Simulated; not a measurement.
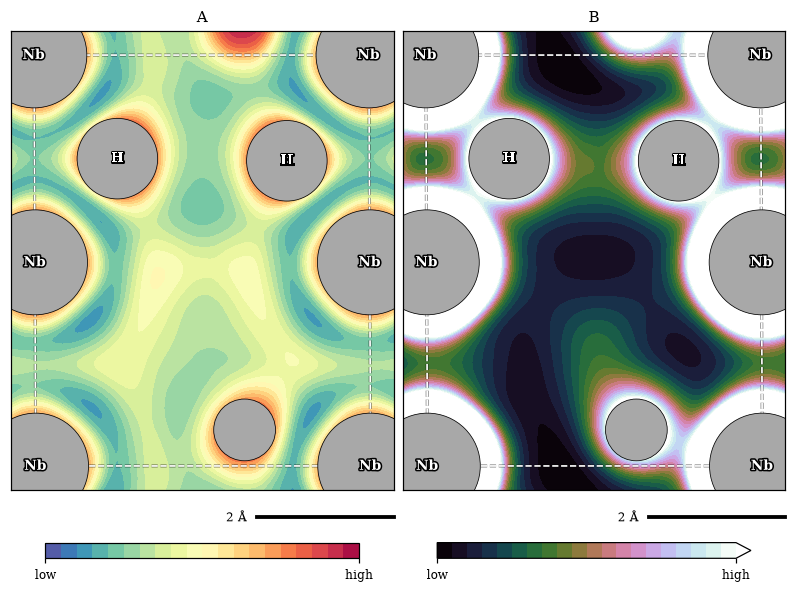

NbH: 2 fields on the (101) plane of the conventional cell, with unlabelled colour scales. Grey discs cover the atomic cores.

Space group P1; started from the caesium chloride_221 prototype, which need not be the ambient phase; changed on purpose from its base cell (the structure that the rattled caesium chloride type (Pm-3m, No. 221) fell into).

All numbers below come from DFT PBE, scalar-relativistic, plane waves, PAW.

Question: The panels show electron localisation function and valence pseudo-density in some order. Assign them.

Answer: Panel A: electron localisation function. Panel B: valence pseudo-density. From the grid: Nb–H (1.92 Å): ρ is about 0.73 e/Å³ halfway; the ELF climbs to about 1 towards the hydrogen. Nb–Nb (2.99 Å): ρ is about 0.27 e/Å³ halfway; the ELF is about 0.30 at the midpoint.

Run time: the PBE cell relaxation behind this (8 atoms in its input) needed 4 min of wall time on one thread of Intel Xeon 6975P-C (Granite Rapids), with a peak memory of 1.1 GiB. The host was shared with other jobs. The program was a development build.
